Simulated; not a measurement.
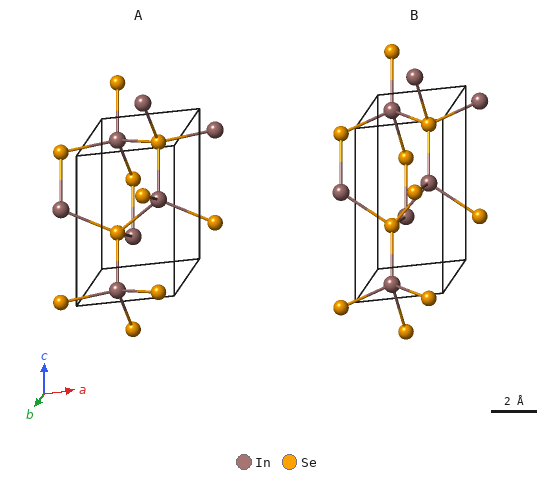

Two geometries of crystalline InSe (built on the wurtzite_186 type), drawn at one scale. One is the start of a relaxation, the other its converged end. A ball-and-stick model of the cell of the calculation, seen from a free direction.

Level of theory: DFT r2SCAN, scalar-relativistic, plane waves, PAW. Settings: plane-wave cutoff 500 eV; k-point mesh 12 × 12 × 6; occupations gaussian; smearing width 0.1 eV; no spin polarisation; cell and atoms relaxed; force threshold 0.01 eV/Å; at most 80 steps.

Which of the two is the end point?

Answer. Structure B is the relaxed one. Case: wurtzite type (P6_3mc, No. 186). The largest moves relative to the cell, 0.19 Å, are those of In and Se atoms. By element the largest moves are Se 0.19 Å, In 0.19 Å. Cell: a = b 4.593 → 4.132 Å (−10.0 %), c 7.356 → 8.521 Å (+15.8 %). Volume −6.3 %. Among the contacts that change: In–Se 2.811 → 2.875 Å, In–Se 2.790 → 2.759 Å. Among the angles between lasting bonds that change: Se–In–Se 110.8° → 97.0°, In–Se–In 110.8° → 97.0°, Se–In–Se 108.1° → 120.1°. The space group stays P6_3mc (No. 186). The energy falls by 0.289 eV per cell of the calculation in 11 accepted moves (12 points after the start). The largest force component goes from 0.056 to 0.00014 eV/Å. The pressure goes from 0.59 to 0.00 GPa. The SCF was repeated once at an unchanged geometry on a basis and grid sized afresh for the cell, which shifted the energy by 1.1 meV per cell of the calculation at most.

Cost: the r2SCAN cell relaxation behind this (4 atoms in its input) took 15 min on one thread of Arm Neoverse V2, with a peak memory of 0.9 GiB. Launch command: `dft run input.yaml --threads 1 --pin off --max-ram 3072MiB --backend cpu --events-out ev --progress --plain --runs-dir out`. The host was shared with other jobs. The program was a development build.
